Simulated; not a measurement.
Input of the run:

```
crystal:
  lattice:
    - [-2.0398129197, 2.0398129197, 5.0320407336]
    - [2.0398129197, -2.0398129197, 5.0320407336]
    - [2.0398129197, 2.0398129197, -5.0320407336]
  atoms:
    - { symbol: Th, position: [0.0, 0.0, 0.0] }
    - { symbol: Rh, position: [0.75, 0.25, 0.5] }
    - { symbol: Rh, position: [0.25, 0.75, 0.5] }
    - { symbol: Si, position: [0.3794428876, 0.3794428876, 0.0] }
    - { symbol: Si, position: [0.6205571124, 0.6205571124, 0.0] }
basis:
  ecutwfc: 420
  ecutrho_ratio: 4
kpoints:
  mp_grid: { grid: [9, 9, 9] }
hamiltonian:
  xc: pbe
  hubbard:
    sites: [{ species: Th, l: f, u_eff: linear-response }]
    lr: { qmesh: [3, 3, 3] }
scf:
  occupations: { method: gaussian, width: 0.05 }
output:
  forces: true
  stress: true
  eigenvalues: true
  populations: true
  hubbard: { sites: [{ species: Th, l: f }] }
  dos: { projected: true, de: 0.02 }
  write_density: true
  write_potential: true
  elf: true
  volumetric_format: npy
```

Launched with:
```bash
dft run input.yaml --threads 8 --pin off --max-ram 12288MiB --backend cpu --events-out ev --progress --plain --runs-dir out
```

What does the calculation give for the electronic structure?

It is a metal. The density of states at the Fermi level is about 2.4 per eV and cell (mean within 0.25 eV), or 0.48 per atom. By projected weight, the states within 0.3 eV of the Fermi level are Rh 4d (40 %), Th 6d (25 %) and Si 3p (20 %). Over the range shown, the centre of the Rh 4d weight lies 2.8 eV below the Fermi level, and about 85 % of the shell is filled. The tallest peak in the window is at −3.8 eV; by projected weight it is Rh 4d (65 %) and Si 3p (20 %).

The cell is at 6 GPa in this functional. Spin-orbit coupling is left out, which matters for Th.

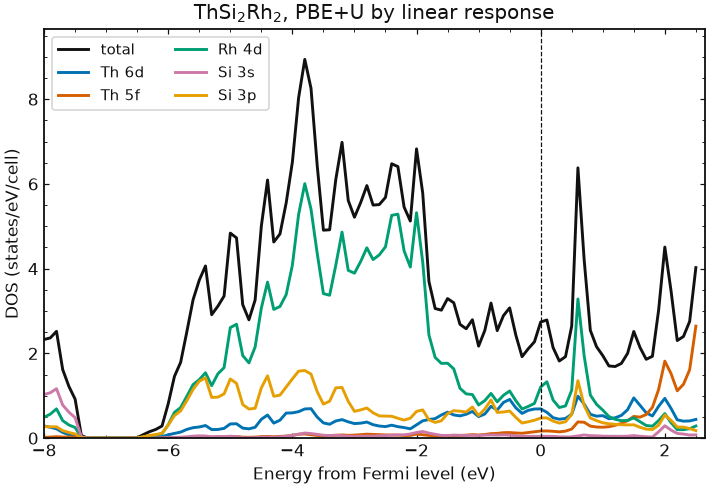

Density of states. Energies are counted from the Fermi level. The partial curves are projected on Löwdin-orthogonalised atomic shells.

Time and hardware: the run behind this (5 atoms in its input) took 2.1 min on 8 threads of Arm Neoverse V2, with a peak memory of 2.3 GiB. The host was shared, and the program was a development build.
